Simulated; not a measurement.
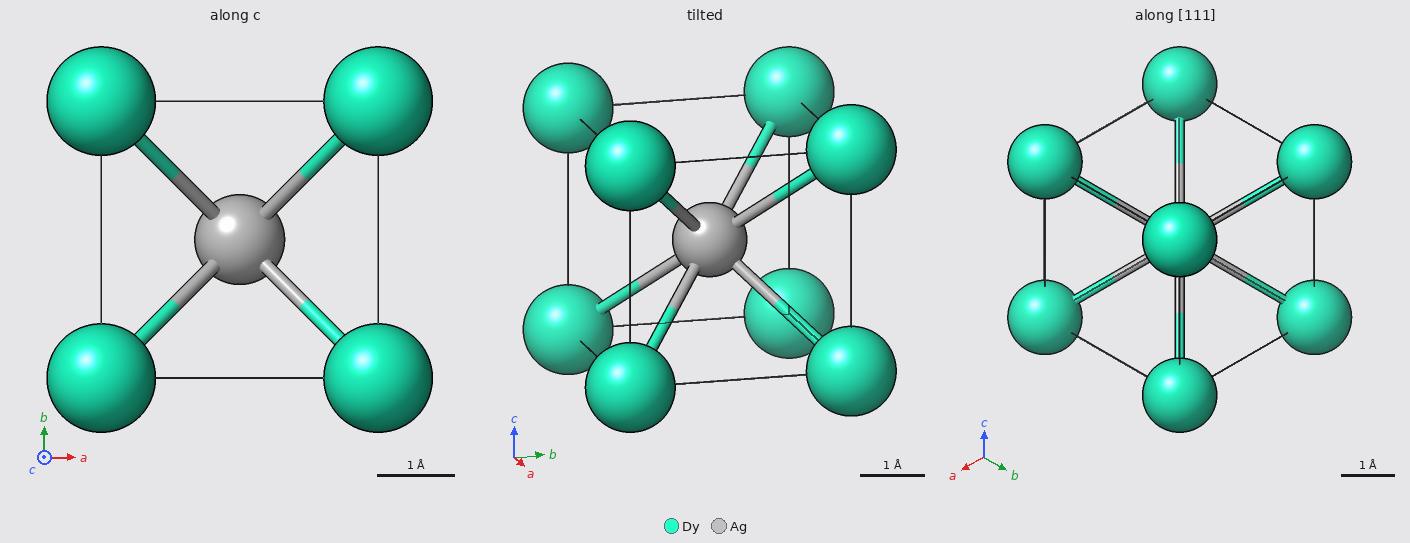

This ball-and-stick model is shown along the c axis, slightly off an axis and along [111]. Lines trace the edges of the conventional unit cell.

**Which compound is drawn?**

DyAg. The cell holds 1 Dy, 1 Ag, counting shared atoms by their share.

**Give the crystal system and centring.**

Primitive cubic.

**Determine the space group.**

Pm-3m (No. 221), with Dy on 1a and Ag on 1b.

**Identify the structure type.**

Caesium chloride (CsCl, B2) type.

**What does the coordination shell of Ag look like?**

Each Ag has eight Dy in a cubic arrangement at about 3.1 Å.

The model was built from a structure type known for this compound. Earlier steps of the study may have refined or changed the cell and positions. It was run through an electronic-structure code as a DFT input.

The PBEsol+U single point behind this (4 atoms in its input) took 21 s (wall time) on 4 threads of Arm Neoverse V1, with a peak memory of 0.95 GiB. The host was shared with other jobs. The program was a development build.
